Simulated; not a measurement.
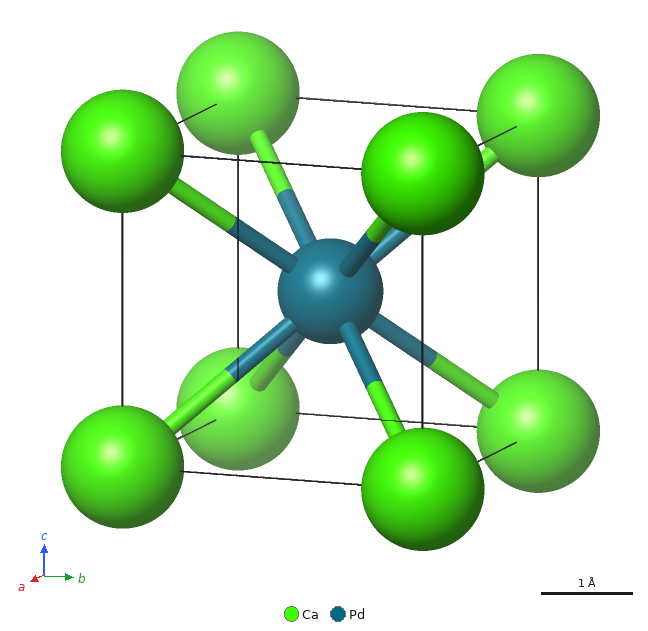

The image is a ball-and-stick drawing of a crystal, viewed slightly off an axis. The parallelepiped is the conventional unit cell. Cell: a = 3.54 Å, b = 3.54 Å, c = 3.54 Å, α = 90.00°, β = 90.00°, γ = 90.00°.

The structure comes from a structure type filled with these elements by a generator (whether the compound takes this form wasn't checked). Earlier steps of the study may have refined or changed the cell and positions. An electronic-structure calculation with the program was run on it.

What structure is drawn here?

This is CaPd. It takes space group Pm-3m (No. 221) on a primitive cubic lattice. Type of structure: caesium chloride (CsCl, B2) type. The cell holds 2 atoms (1 Ca, 1 Pd), Z = 1. The coordination shell of Ca holds eight Pd in a cubic arrangement at about 3.1 Å. Pd is coordinated by eight Ca in a cubic arrangement at about 3.1 Å. The bonds build a three-dimensional framework.

The numbers come from an electronic-structure code, DFT r2SCAN, scalar-relativistic, plane waves, PAW, using E_cut = 500 eV, Brillouin-zone sampling on a 16×16×16 mesh, Gaussian smearing of 0.1 eV, no spin polarisation.

Classify it as metallic or gapped, with the value.

No gap: in this calculation bands cross the Fermi level.

List the Bader charges.

Ca +1.34 e; Pd -1.34 e.

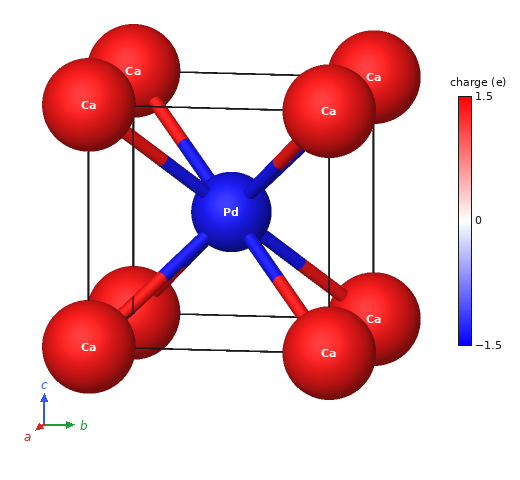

The atoms coloured by those charges. The run's cell of 2 atoms is drawn.

Are forces and stress small enough to call this relaxed?

No. All forces vanish to within 0.01 eV/Å. The pressure is -1.6 GPa, so the cell would contract.

Time and hardware: the r2SCAN single point behind this (2 atoms in its input) needed 90 s on one thread of Arm Neoverse V1, with a peak memory of 0.8 GiB. The command was `dft run input.yaml --threads 1 --pin off --max-ram 2048MiB --backend cpu --events-out ev --progress --plain --runs-dir out`. The host was shared, so the time is rough. The program was a development build.
